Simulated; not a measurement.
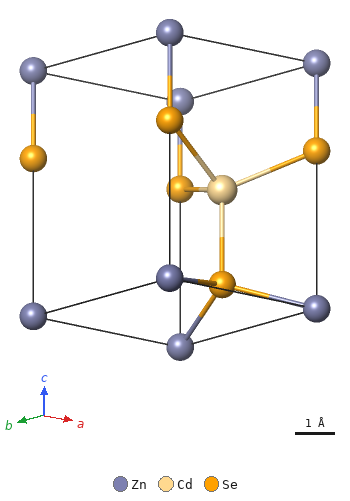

Normal modes of a crystal of ZnCdSe$_{2}$ (a generated structure), space group P3m1 (No. 156), at the zone centre. Style: ball-and-stick. Shown: the cell of the calculation, from a free direction.

The calculation used DFT PBE, scalar-relativistic, plane waves, PAW.

Input
```yaml
crystal:
  lattice:
    - [4.2044642654, 0.0, 0.0]
    - [-2.1022321327, 3.6411728631, 0.0]
    - [0.0, 0.0, 6.9455625348]
  atoms:
    - { symbol: Zn, position: [0.0, 0.0, 0.0005256372] }
    - { symbol: Cd, position: [0.6666666667, 0.3333333333, 0.494458896] }
    - { symbol: Se, position: [0.6666666667, 0.3333333333, 0.1095790839] }
    - { symbol: Se, position: [0.0, 0.0, 0.6434363729] }
basis:
  ecutwfc: 420
kpoints:
  mp_grid: { grid: [6, 6, 4] }
hamiltonian:
  xc: pbe
scf:
  occupations: { method: fixed }
output:
  eigenvalues: true
phonons:
  method: dfpt
  dielectric: true
  rigid_motions: translations
  eigenvectors: true
  qmesh: [2, 2, 1]
  temperatures: { t_max: 1000, t_step: 100 }
  qpath:
    path:
      - [[0.0, 0.0, 0.0], [0.5, 0.0, 0.0], [0.33333333, 0.33333333, 0.0], [0.0, 0.0, 0.0], [0.0, 0.0, 0.5], [0.5, 0.0, 0.5], [0.33333333, 0.33333333, 0.5], [0.0, 0.0, 0.5]]
      - [[0.5, 0.0, 0.5], [0.5, 0.0, 0.0]]
      - [[0.33333333, 0.33333333, 0.5], [0.33333333, 0.33333333, 0.0]]
    npoints: 8
```

Launched with:
```bash
dft run input.yaml --threads 1 --pin off --max-ram 2560MiB --backend cpu --events-out ev --progress --plain --runs-dir out
```

Frequencies are those without the non-analytic (LO–TO) term.

Question: List the optical modes.

Answer: The calculation's cell holds 4 atoms, so there are 9 optical modes, in 6 levels. The optical modes span 3E + 3A₁. No level is unstable.

| level | symmetry | frequency (cm⁻¹) | activity |
| --- | --- | --- | --- |
| 1 | E | 42 | infrared- and Raman-active |
| 2 | A₁ | 141 | infrared- and Raman-active |
| 3 | E | 167 | infrared- and Raman-active |
| 4 | E | 171 | infrared- and Raman-active |
| 5 | A₁ | 172 | infrared- and Raman-active |
| 6 | A₁ | 196 | infrared- and Raman-active |

The modes drawn as arrows (one member of each degenerate set):

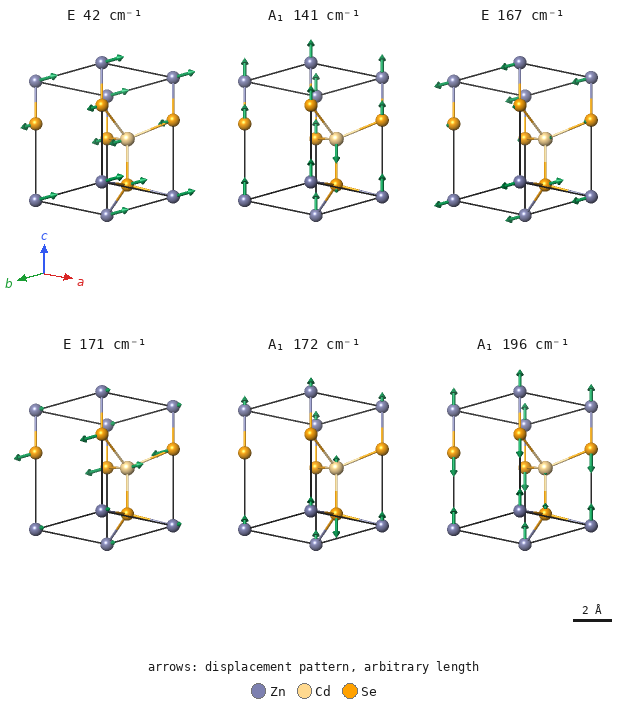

Time and hardware: the PBE phonon run behind this took 13 min of wall time on one thread of Intel Xeon at 2.7 GHz, with a peak memory of 1.8 GiB. The host was shared, so the time is rough. The program was a development build.
